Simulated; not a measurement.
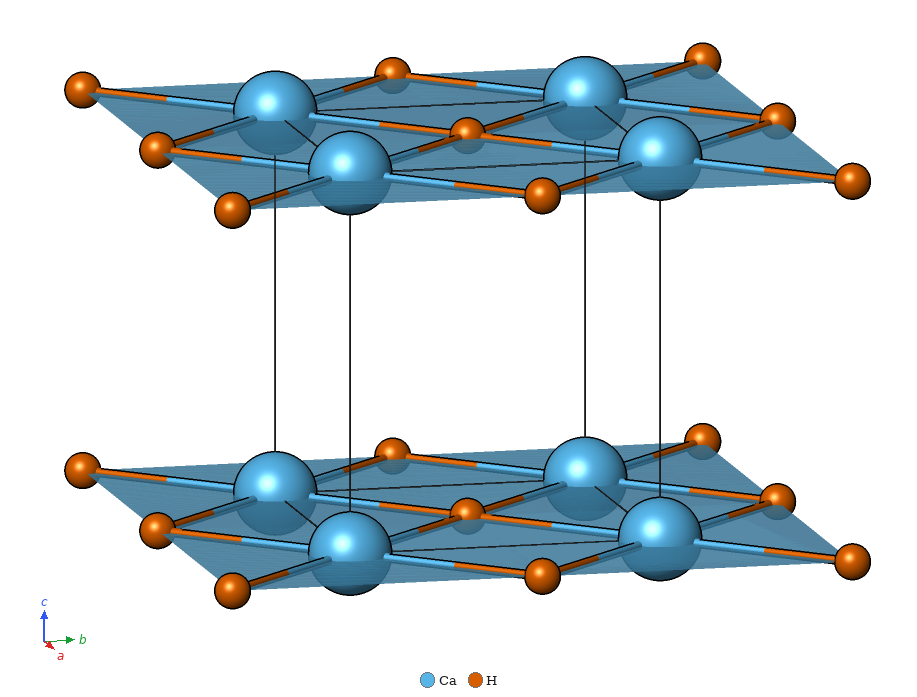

Shown here is a polyhedral view of the crystal, taken slightly off an axis. The wireframe shows the conventional unit cell. Some neighbours outside the box are added. Cell: a = 3.30 Å, b = 3.30 Å, c = 4.02 Å, α = 90.00°, β = 90.00°, γ = 90.00°.

The structure comes from a random cell made by a generator, so it need not be a real form of the compound. Earlier steps of the study may have refined or changed the cell and positions. A calculation with the program used it as input.

### Describe the crystal.

The solid is CaH. Space group P4/mmm (No. 123), lattice primitive tetragonal. In the cell are 1 Ca, 1 H, which makes 1 formula unit. The polyhedra are CaH4 squares; they share corners and edges. Each Ca has four H in a square planar arrangement at about 2.3 Å. Around each H lie four Ca in a square planar arrangement at about 2.3 Å. The contacts within bonding distance build CaH layers parallel to (001).

The numbers come from an electronic-structure code, DFT PBE, scalar-relativistic, plane waves, PAW, using 420 eV cutoff, a 16×16×14 k-point grid, Gaussian smearing of 0.1 eV, no spin polarisation.

### Is it conducting or gapped at this level?

No gap: in this calculation bands cross the Fermi level.

### What are the atomic charges by Bader's partition?

Ca +0.94 e; H -0.94 e.

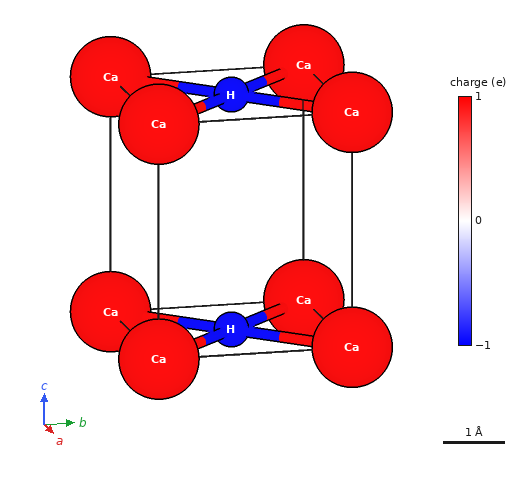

The atoms coloured by those charges. The run's cell of 2 atoms is drawn.

### Is this an equilibrium geometry for the method given?

Yes. All forces vanish to within 0.01 eV/Å. The pressure is 0.0 GPa, close to zero.

The PBE single point behind this (2 atoms in its input) took 30 s of wall time on one thread of Intel Xeon Platinum 8488C (Sapphire Rapids), with a peak memory of 0.54 GiB. Command: `dft run input.yaml --threads 1 --pin off --max-ram 2048MiB --backend cpu --events-out ev --progress --plain --runs-dir out`. The host was shared, so the time is rough. The program was a development build.
